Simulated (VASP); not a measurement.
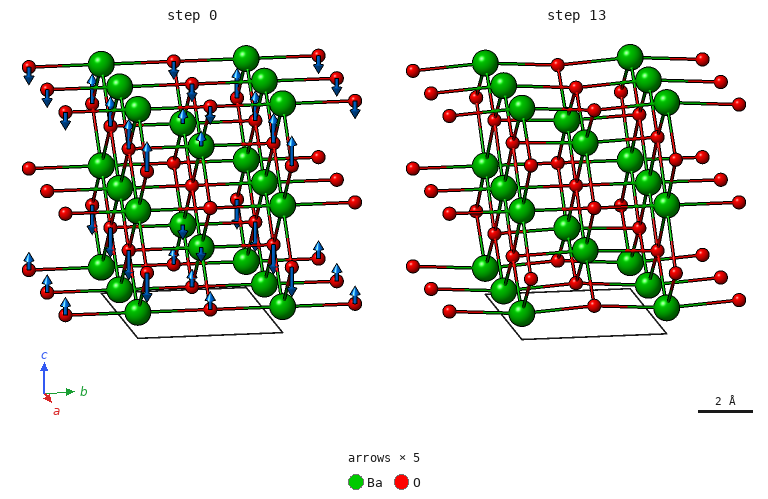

The structure of a slab of composition BaO before (left) and after (right) a relaxation, at one scale. The blue arrows give the displacements, 5 times their true length.

A ball-and-stick model of the 2 × 1 repeat of the cell, outlined in the plane, without the vacuum, seen slightly off an axis.

The run lets the atoms move in a fixed cell.

Theory: VASP, Kohn-Sham DFT of a periodic cell, PBE, VASP PAW PBE potentials, recommended.

Input file:
```
  ALGO = Fast
  DIPOL = 0.5 0.5 0.500
  EDIFF = 1E-6
  EDIFFG = -0.01
  ENCUT = 520
  GGA = PE
  IBRION = 2
  IDIPOL = 3
  ISIF = 2
  ISMEAR = 0
  KPAR = 4
  LASPH = True
  LCHARG = False
  LDIPOL = True
  LREAL = False
  LWAVE = False
  NELM = 120
  NSW = 90
  PREC = Accurate
  SIGMA = 0.03
```

Run as
```bash
cat potpaw_PBE.64/Ba_sv/POTCAR potpaw_PBE.64/O/POTCAR > POTCAR
mpirun -np 4 vasp_std > vasp.out
```

Q: What changed between the two?

A: Over 13 geometry steps the energy falls by 0.411 eV per cell of the calculation. Largest force component: 0.91 eV/Å at the start, 0.0075 eV/Å at the end. The largest moves, 0.23 Å, are those of O atoms. Largest moves by element: O 0.23 Å, Ba 0.12 Å. The cell stays as it was. Some distances before and after: Ba–O 2.760 → 2.581 Å, Ba–O 2.760 → 2.929 Å, Ba–O 2.760 → 2.631 Å, Ba–O 2.760 → 2.846 Å. Among the angles between lasting bonds that change: O–Ba–O 90.0° → 98.2°, Ba–O–Ba 90.0° → 98.2°, O–Ba–O 180.0° → 172.2°.

Cost: the PBE relaxation behind this (10 atoms in its input) took 19 min on 4 MPI ranks of Intel Xeon 6975P-C (Granite Rapids). The host was shared with other jobs, which can slow a run.
